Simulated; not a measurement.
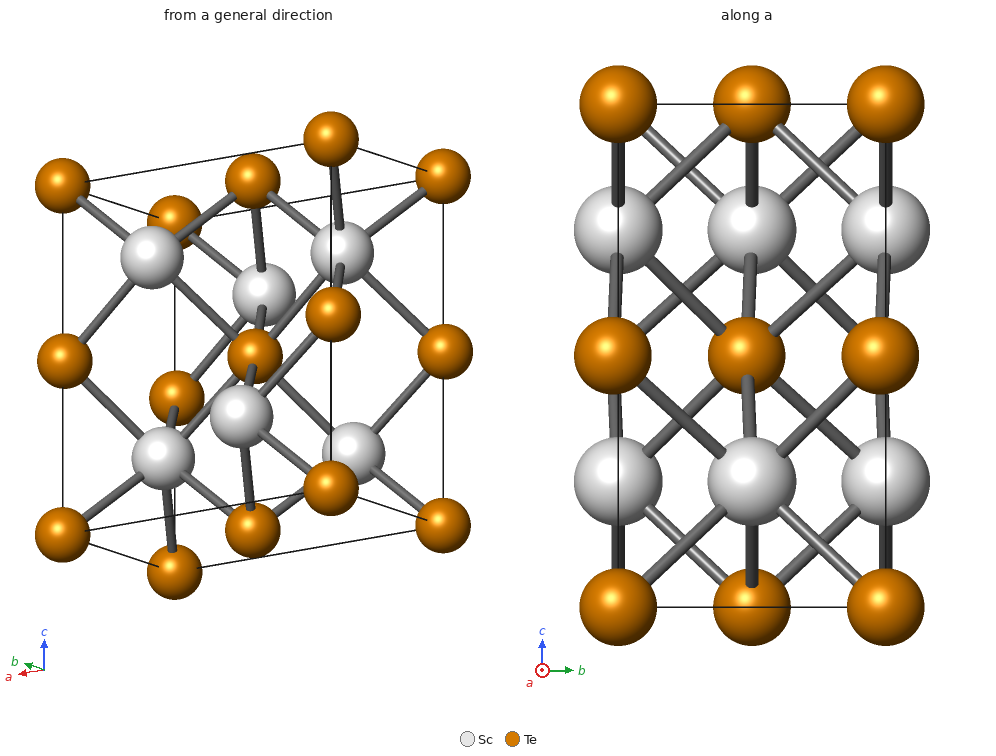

The image is a ball-and-stick drawing of a crystal, viewed from a general direction and along the a axis. Lines trace the edges of the conventional unit cell.

Size of the cell: a = 6.90 Å, b = 3.99 Å, c = 7.50 Å, α = 90.00°, β = 90.00°, γ = 90.00°.

> What composition does the cell have?

ScTe. The cell holds 4 Sc, 4 Te, counting shared atoms by their share.

> What lattice type does the structure have?

Base-centred monoclinic.

> State the space group and its number.

C2 (No. 5), with Sc on 4c, Te on 2a and Te on 2b.

> What is Te bonded to?

Six Sc in a distorted octahedral arrangement at about 2.9 to 3.0 Å.

> Which atoms are bonded to Sc?

Each Sc has six Te in a trigonal prismatic arrangement at about 2.9 to 3.0 Å.

> What extended units do the bonds make?

The bonds build a three-dimensional framework.

Its origin is a structure type known for this compound. The cell was then strained or its atoms displaced on purpose. It was the input of a calculation with the program.

The PBE single point behind this (4 atoms in its input) took 28 s of wall time on 2 threads of Arm Neoverse V1, with a peak memory of 0.66 GiB. The command was `dft run input.yaml --threads 2 --pin off --max-ram 2662MiB --backend cpu --events-out ev --progress --plain --runs-dir out`. The host was shared, and the program was a development build.
